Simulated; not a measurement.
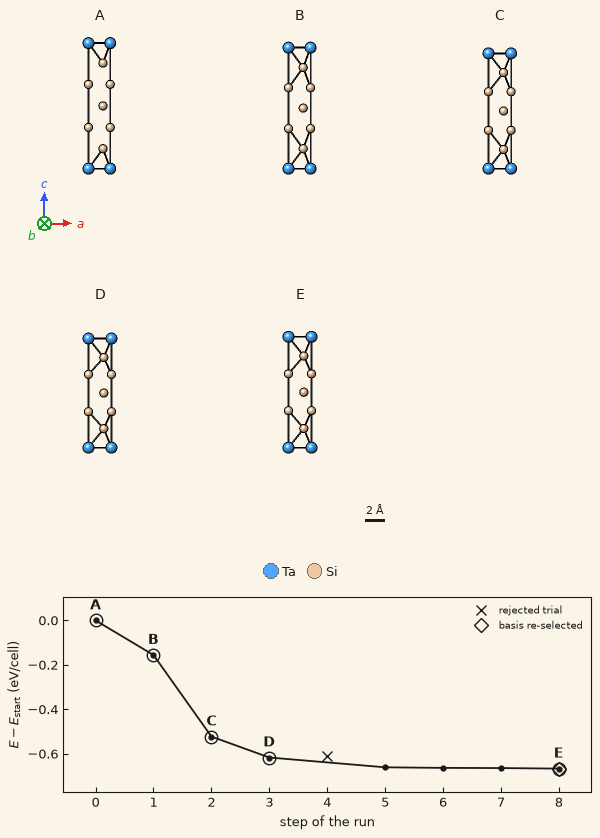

Frames of a relaxation of a crystal of TaSi5 (a generated structure, set up in P-6m2) (coarse preliminary run), marked on the history of the run. A ball-and-stick model of the cell of the calculation, seen along the b axis.

Method: DFT PBE, scalar-relativistic, plane waves, PAW.

Input
```yaml
crystal:
  lattice:
    - [2.7807639748, 0.0, 0.0]
    - [-1.3903819874, 2.4082122441, 0.0]
    - [0.0, 0.0, 13.9099991222]
  atoms:
    - { symbol: Ta, position: [0.0, 0.0, 0.0] }
    - { symbol: Si, position: [0.6666666667, 0.3333333333, 0.8408732335] }
    - { symbol: Si, position: [0.0, 0.0, 0.671627947] }
    - { symbol: Si, position: [0.6666666667, 0.3333333333, 0.5] }
    - { symbol: Si, position: [0.0, 0.0, 0.328372053] }
    - { symbol: Si, position: [0.6666666667, 0.3333333333, 0.1591267665] }
basis:
  ecutwfc: 420
kpoints:
  mp_grid: { grid: [6, 6, 2] }
hamiltonian:
  xc: pbe
scf:
  occupations: { method: gaussian, width: 0.1 }
  lower_state_search: "off"
output:
  forces: true
  stress: true
  eigenvalues: true
relax:
  adjacent_minimum: "off"
  f_tol: 0.04
  max_steps: 70
  cell: { stress_tol: 0.4 }
```

Command:
```bash
dft run input.yaml --threads 1 --pin off --max-ram 2560MiB --backend cpu --events-out ev --progress --plain --runs-dir out
```

### Describe the path.

The energy falls by 0.667 eV per cell of the calculation in 6 accepted moves (8 points after the start). The largest force component goes from 0.27 to 0.0062 eV/Å. The pressure goes from 0.35 to −0.03 GPa. The line search rejected the trial step at point 4 of the run, counted from 0. At 1 point the geometry stayed and the basis and grid were re-selected for the new cell (energy shift of 2.5 meV per cell of the calculation at most each time). The largest moves relative to the cell, 0.17 Å, are those of Si2 and Si6. Si6 goes along +c. Ta stays in place. Cell: a = b 2.781 → 2.941 Å (+5.8 %), c 13.910 → 12.283 Å (−11.7 %). Volume −1.2 %. Near-neighbour distances that change, for instance: Si2–Si3 2.850 → 2.604 Å, Ta1–Ta1 2.781 → 2.941 Å, Ta1–Si2 2.734 → 2.720 Å. Among the angles between lasting bonds that change: Ta1–Si6–Ta1 61.1° → 65.5°. The space group stays P-6m2 (No. 187). Cost: 29 s on 1 thread of Arm Neoverse V1, on a shared host, peak memory 0.32 GiB. Energy changes below include the shifts from bases selected anew. From step 0 to 1: Si atoms move most (0.07 Å), volume −0.6 %, energy −0.155 eV per cell of the calculation. From step 1 to 2: Si atoms move most (0.02 Å), energy −0.367 eV per cell of the calculation. From step 2 to 3: Si atoms move most (0.09 Å), volume −2.4 %, energy −94.3 meV per cell of the calculation. From step 3 to 8: Si atoms move most (0.05 Å), volume +1.8 %, energy −50.0 meV per cell of the calculation.

Limits of the set-up: the k-point mesh may be coarse for a cell with partly filled bands.
